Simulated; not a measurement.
# C: a changed input and its effect

System: C (I-4m2, 3 atoms in the cell).
Method of run 1: DFT PBE, scalar-relativistic, plane waves, PAW, spin-polarised.

The structure was made by a generator, so it may or may not be a known phase. Text and figures count atoms from 1; the logs count them from 0 in places.

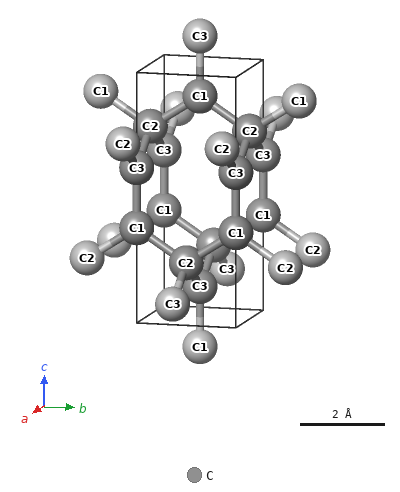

The input geometry (ball-and-stick view of the cell 2 times as large as that of the calculation, set on its symmetry axes, seen slightly off an axis; neighbours outside the cell are drawn fainter; atoms are numbered from 1 in the order of the input). Near neighbours in the crystal (not all of them lie inside the picture): C has 3 C at 1.46 Å; C has 4 C at 1.46 Å.

The input, run 1:
```yaml
crystal:
  lattice:
    - [-1.22741462, 1.22741462, 3.03744967]
    - [1.22741462, -1.22741462, 3.03744967]
    - [1.22741462, 1.22741462, -3.03744967]
  atoms:
    - { symbol: C, position: [0.37989923, 0.37989923, 0.0], spin: 1.0 }
    - { symbol: C, position: [0.75, 0.25, 0.5], spin: 1.0 }
    - { symbol: C, position: [0.62010077, 0.62010077, 0.0], spin: 1.0 }
basis:
  ecutwfc: 420
kpoints:
  mp_grid: { grid: [10, 10, 10] }
hamiltonian:
  xc: pbe
scf:
  occupations: { method: gaussian, width: 0.1 }
  lower_state_search: "off"
output:
  forces: true
  stress: true
  eigenvalues: true
  populations: true
magnetization:
  spin_polarized: true
```

Command:
```bash
dft run input.yaml --threads 1 --pin off --max-ram 2560MiB --backend cpu --events-out ev --progress --plain --runs-dir out
```

Hardware: 1 thread of Arm Neoverse V1, 24 GiB of memory available, shared host.

Output, shortened to warnings, some set-up lines, iterations and results (run 1):
```
WARN: the starting moments were not kept: the SCF closed with an absolute magnetisation of 6.2e-7 μB, where they sum to 3 μB in size (3 sites). That is at most 0.1 of that sum. Measured as dr2_m measures the in/out step, that magnetisation stands 9.4e-14 eV from none, at or under the dr2_threshold of 1.0e-7 eV: it is no larger than a step whose dr2_m would equal this threshold. The system may …
Basis set: ecut = 420 eV, 339 PW (Γ), FFT grids on a1+a3, a2+a3, a3, exchange–correlation on 36×36×48 points (8 copies of the dense FFT grid, shifted against one another)
Symmetry: 8 space group operations
k-points: 102 of 1000 (time reversal used)
Initial density: superposition of atomic densities (chi_scale 0.1, normalization cell)
[...]
SCF iter   1: F=—  HF=-749.779311 eV  |F-HF|=—  |Δ(HF+E_count)|=         —  Δρ=1.31e-1 (↑7.90e-2 ↓1.31e-1)  dr2=2.92e0  dr2_m=1.10e0  M=0.615 μB ∫|m|=0.615 μB  β_m=0.30  …
SCF iter   2: F=—  HF=-749.837581 eV  |F-HF|=—  |Δ(HF+E_count)|=   5.83e-2  Δρ=9.64e-2 (↑5.78e-2 ↓9.64e-2)  dr2=1.70e0  dr2_m=5.73e-1  M=0.525 μB ∫|m|=0.525 μB  β_m=0.30  …
SCF iter   3: F=—  HF=-749.406370 eV  |F-HF|=—  |Δ(HF+E_count)|=   4.31e-1  Δρ=4.61e-2 (↑4.61e-2 ↓4.60e-2)  dr2=2.46e-2  dr2_m=3.44e-1  M=0.342 μB ∫|m|=0.342 μB  β_m=0.30  …
SCF iter   4: F=—  HF=-749.575224 eV  |F-HF|=—  |Δ(HF+E_count)|=   1.69e-1  Δρ=3.48e-2 (↑3.47e-2 ↓3.48e-2)  dr2=8.65e-3  dr2_m=1.98e-1  M=0.257 μB ∫|m|=0.257 μB  β_m=0.30  …
SCF iter   5: F=—  HF=-749.673581 eV  |F-HF|=—  |Δ(HF+E_count)|=   9.84e-2  Δρ=2.52e-2 (↑2.51e-2 ↓2.52e-2)  dr2=6.09e-4  dr2_m=1.06e-1  M=0.223 μB ∫|m|=0.223 μB  β_m=0.30  …
[... 7 lines ...]
SCF iter  13: F=-749.776262 eV  HF=-749.776262 eV  |F-HF|=2.58e-8  |Δ(HF+E_count)|=   1.61e-6  Δρ=1.87e-5 (↑1.17e-5 ↓1.87e-5)  dr2=1.20e-8  dr2_m=3.50e-8  M=0.000 μB …
SCF iter  14: F=-749.776262 eV  HF=-749.776262 eV  |F-HF|=1.64e-9  |Δ(HF+E_count)|=   3.61e-8  Δρ=3.74e-6 (↑3.74e-6 ↓2.91e-6)  dr2=2.48e-10  dr2_m=1.80e-9  M=-0.000 μB …
SCF iter  15: F=-749.776262 eV  HF=-749.776262 eV  |F-HF|=2.07e-11  |Δ(HF+E_count)|=   2.75e-9  Δρ=6.15e-7 (↑6.15e-7 ↓4.61e-7)  dr2=4.61e-11  dr2_m=3.51e-11  M=-0.000 μB …
SCF iter  16: F=-749.776262 eV  HF=-749.776262 eV  |F-HF|=1.59e-12  |Δ(HF+E_count)|=  6.05e-11  Δρ=9.69e-8 (↑9.69e-8 ↓4.90e-8)  dr2=7.26e-13  dr2_m=7.31e-13  M=-0.000 μB …
SCF 1 converged in 16 iterations: F = -749.776262 eV  dr2 = 7.26e-13
SCF converged after 16 iterations
Magnetization: -0.0000 μB (6.0000 up, 6.0000 down)
Absolute magnetization: 0.0000 μB (∫|ρ↑−ρ↓|, with the PAW one-centre terms)
Spin contamination: 0.0000 ħ² per cell (⟨S²⟩ above its minimum at these occupations)
Per-site moments (μB) at R_I (Å): [(-2.9618887043874834e-9, 0.6019199823426721), (-1.0054180699399765e-7, 0.6019199823426721), (-2.961888732692211e-9, 0.6019199823426722)]
Free energy (F): -749.776262 eV
Harris-Foulkes:  -749.776262 eV  (|F-HF|=1.59e-12)
Internal energy: -749.772365 eV  (E = F + TS)
E sigma→0 (E₀):  -749.774313 eV
Entropy (-TS):   -0.003898 eV (-1.299 meV/atom)
Fermi energy:    12.315115 eV
--- Per-component energies (eV) ---
  E_band       = 35.029712
  E_kinetic    = 278.536605
  E_local      = -240.880264  (includes V_loc(G=0)·N_el)
  E_nonlocal   = 82.654254
  E_hartree    = 58.131519
  E_xc         = -146.167257
  E_vxc        = -181.371927  (∫ρ·V_xc dr)
  E_paw        = -297.853668  (= ΣΔE_a)
  E_vpaw       = -20.172018  (= ΣTr[D̂ρ^β])
  E_aug_tail   = 0.000019  (compensation charges beyond the density's cutoff)
  E_ewald      = -484.193573
  E_smearing   = -0.003898  (= −TS)
  E_closure    = 0.000000  (closes the sum)
  Σ components = -749.776262   (vs F -749.776262, Δ=0.00e0)
--- Forces (eV/Å), atoms counted from 1 ---
  atom   1  C      0.00000000     0.00000000     3.60211477
  atom   2  C     -0.00000000     0.00000000     0.00000000
  atom   3  C     -0.00000000     0.00000000    -3.60211477
  max |Σ_I F_I| component: 5.55e-17 eV/Å
--- Stress (GPa, compression-positive) ---
       19.053703       0.000000       0.000000
        0.000000      19.053703       0.000000
        0.000000       0.000000      67.386604
  P = ⅓ Tr σ = 35.1647 GPa (351.647 kbar)
--- Löwdin populations: 3 sites ---
  site symbol       q [e]    m [muB]
     0      C      3.9748    -0.0000
     1      C      3.9717    -0.0000
     2      C      3.9748    -0.0000
  spilling = 0.006561 (of n_electrons = 12.000000)
```

For run 2 the input was changed thus:
```diff
-    - [-1.22741462, 1.22741462, 3.03744967]
-    - [1.22741462, -1.22741462, 3.03744967]
-    - [1.22741462, 1.22741462, -3.03744967]
+    - [-1.2305698942, 1.2305698942, 3.2176560328]
+    - [1.2305698942, -1.2305698942, 3.2176560328]
+    - [1.2305698942, 1.2305698942, -3.2176560328]
-    - { symbol: C, position: [0.37989923, 0.37989923, 0.0], spin: 1.0 }
+    - { symbol: C, position: [0.3876994353, 0.3876994353, 0.0], spin: 1.0 }
-    - { symbol: C, position: [0.62010077, 0.62010077, 0.0], spin: 1.0 }
+    - { symbol: C, position: [0.6123005647, 0.6123005647, 0.0], spin: 1.0 }
```

What does this change do to the results?

With the same functional and potentials, run 2 lies 135.0 meV per atom lower. The pressure goes from 35.16 to −0.01 GPa. The largest force goes from 3.602 to 0.005 eV/Å. The volume per atom goes from 6.10 to 6.50 Å³. The number of SCF iterations is the same. The plane waves at Γ go from 339 to 387.

Output, shortened to warnings, some set-up lines, iterations and results (run 2):
```
WARN: the starting moments were not kept: the SCF closed with an absolute magnetisation of 3.7e-7 μB, where they sum to 3 μB in size (3 sites). That is at most 0.1 of that sum. Measured as dr2_m measures the in/out step, that magnetisation stands 4.3e-14 eV from none, at or under the dr2_threshold of 1.0e-7 eV: it is no larger than a step whose dr2_m would equal this threshold. The system may …
Basis set: ecut = 420 eV, 387 PW (Γ), FFT grids on a1+a3, a2+a3, a3, exchange–correlation on 36×36×50 points (8 copies of the dense FFT grid, shifted against one another)
Symmetry: 8 space group operations
k-points: 102 of 1000 (time reversal used)
Initial density: superposition of atomic densities (chi_scale 0.1, normalization cell)
[...]
SCF iter   1: F=—  HF=-749.890310 eV  |F-HF|=—  |Δ(HF+E_count)|=         —  Δρ=1.20e-1 (↑7.49e-2 ↓1.20e-1)  dr2=2.28e0  dr2_m=1.10e0  M=0.532 μB ∫|m|=0.532 μB  β_m=0.30  …
SCF iter   2: F=—  HF=-750.070187 eV  |F-HF|=—  |Δ(HF+E_count)|=   1.80e-1  Δρ=8.93e-2 (↑5.61e-2 ↓8.93e-2)  dr2=1.33e0  dr2_m=6.01e-1  M=0.399 μB ∫|m|=0.399 μB  β_m=0.30  …
SCF iter   3: F=—  HF=-749.822896 eV  |F-HF|=—  |Δ(HF+E_count)|=   2.47e-1  Δρ=4.39e-2 (↑4.38e-2 ↓4.39e-2)  dr2=1.88e-2  dr2_m=3.34e-1  M=0.281 μB ∫|m|=0.281 μB  β_m=0.30  …
SCF iter   4: F=—  HF=-749.981924 eV  |F-HF|=—  |Δ(HF+E_count)|=   1.59e-1  Δρ=3.28e-2 (↑3.28e-2 ↓3.28e-2)  dr2=7.88e-3  dr2_m=1.88e-1  M=0.210 μB ∫|m|=0.210 μB  β_m=0.30  …
SCF iter   5: F=—  HF=-750.077247 eV  |F-HF|=—  |Δ(HF+E_count)|=   9.53e-2  Δρ=2.43e-2 (↑2.41e-2 ↓2.43e-2)  dr2=4.60e-4  dr2_m=1.04e-1  M=0.161 μB ∫|m|=0.161 μB  β_m=0.30  …
[... 7 lines ...]
SCF iter  13: F=-750.181213 eV  HF=-750.181213 eV  |F-HF|=1.07e-8  |Δ(HF+E_count)|=   1.40e-7  Δρ=9.19e-6 (↑9.19e-6 ↓8.20e-6)  dr2=8.82e-10  dr2_m=1.33e-8  M=0.000 μB …
SCF iter  14: F=-750.181213 eV  HF=-750.181213 eV  |F-HF|=8.42e-11  |Δ(HF+E_count)|=   1.50e-8  Δρ=1.81e-6 (↑1.33e-6 ↓1.81e-6)  dr2=3.61e-10  dr2_m=3.77e-10  M=-0.000 μB …
SCF iter  15: F=-750.181213 eV  HF=-750.181213 eV  |F-HF|=1.98e-11  |Δ(HF+E_count)|=  2.85e-10  Δρ=3.68e-7 (↑3.63e-7 ↓3.68e-7)  dr2=7.99e-12  dr2_m=2.17e-11  M=-0.000 μB …
SCF iter  16: F=-750.181213 eV  HF=-750.181213 eV  |F-HF|=5.68e-13  |Δ(HF+E_count)|=  3.02e-11  Δρ=5.10e-8 (↑5.08e-8 ↓5.10e-8)  dr2=1.01e-13  dr2_m=4.28e-13  M=-0.000 μB …
SCF 1 converged in 16 iterations: F = -750.181213 eV  dr2 = 1.01e-13
SCF converged after 16 iterations
Magnetization: -0.0000 μB (6.0000 up, 6.0000 down)
Absolute magnetization: 0.0000 μB (∫|ρ↑−ρ↓|, with the PAW one-centre terms)
Spin contamination: 0.0000 ħ² per cell (⟨S²⟩ above its minimum at these occupations)
Per-site moments (μB) at R_I (Å): [(-3.4981768638892144e-8, 0.596218572664773), (-2.902056398496458e-8, 0.6255252476306524), (-3.498176862293652e-8, 0.596218572664773)]
Free energy (F): -750.181213 eV
Harris-Foulkes:  -750.181213 eV  (|F-HF|=5.68e-13)
Internal energy: -750.179519 eV  (E = F + TS)
E sigma→0 (E₀):  -750.180366 eV
Entropy (-TS):   -0.001694 eV (-0.565 meV/atom)
Fermi energy:    11.102808 eV
--- Per-component energies (eV) ---
  E_band       = 27.719990
  E_kinetic    = 270.445732
  E_local      = -237.799247  (includes V_loc(G=0)·N_el)
  E_nonlocal   = 80.949749
  E_hartree    = 56.062680
  E_xc         = -144.122408
  E_vxc        = -178.705156  (∫ρ·V_xc dr)
  E_paw        = -297.136850  (= ΣΔE_a)
  E_vpaw       = -19.296467  (= ΣTr[D̂ρ^β])
  E_aug_tail   = 0.000020  (compensation charges beyond the density's cutoff)
  E_ewald      = -478.579195
  E_smearing   = -0.001694  (= −TS)
  E_closure    = -0.000000  (closes the sum)
  Σ components = -750.181213   (vs F -750.181213, Δ=0.00e0)
--- Forces (eV/Å), atoms counted from 1 ---
  atom   1  C      0.00000000     0.00000000    -0.00518204
  atom   2  C     -0.00000000     0.00000000     0.00000000
  atom   3  C     -0.00000000     0.00000000     0.00518204
  max |Σ_I F_I| component: 5.55e-17 eV/Å
--- Stress (GPa, compression-positive) ---
        0.098067       0.000000       0.000000
        0.000000       0.098067       0.000000
        0.000000       0.000000      -0.225503
  P = ⅓ Tr σ = -0.0098 GPa (-0.098 kbar)
--- Löwdin populations: 3 sites ---
  site symbol       q [e]    m [muB]
     0      C      3.9822    -0.0000
     1      C      3.9638    -0.0000
     2      C      3.9822    -0.0000
  spilling = 0.005986 (of n_electrons = 12.000000)
```

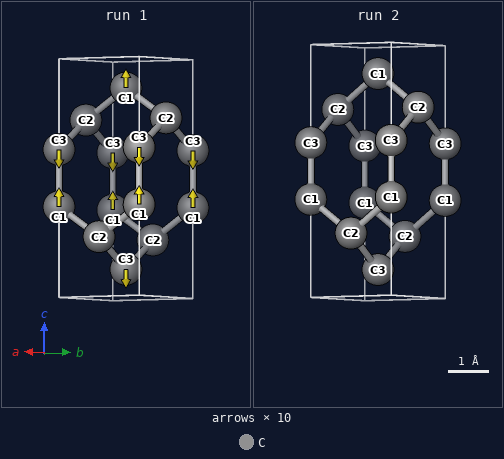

The two input geometries at one scale (ball-and-stick view of the cell 2 times as large as that of the calculation, set on its symmetry axes, seen at an oblique angle). The yellow arrows on the first give the shifts of the atoms relative to the cell, with their mean removed, magnified 10 times. The largest moves relative to the cell, 0.050 Å, are those of C1 and C3. (The mean shift of all atoms is removed.) Cell: a = b 2.455 → 2.461 Å (+0.3 %), c 6.075 → 6.435 Å (+5.9 %). Volume +6.5 %. Among the contacts that change: C1–C2 1.459 → 1.516 Å, C1–C3 1.459 → 1.445 Å.

The two runs side by side:

```csv
quantity,run 1,run 2
outcome,converged,converged
free energy per atom (eV),−249.9254,−250.0604
"energy per atom, smearing taken to zero (eV)",−249.9248,−250.0601
gap on the mesh (eV),0.00,0.00
net moment of the cell (μB),0.00,0.00
absolute moment of the cell (μB),0.00,0.00
pressure (GPa),35.16,−0.01
volume per atom (Å³),6.10,6.50
largest force (eV/Å),3.602,0.005
SCF iterations,16,16
irreducible k-points,102,102
plane waves at Γ,339,387
wall time (shared host),11 s,11 s
```

For both runs: Warnings: starting moments were lost or changed.
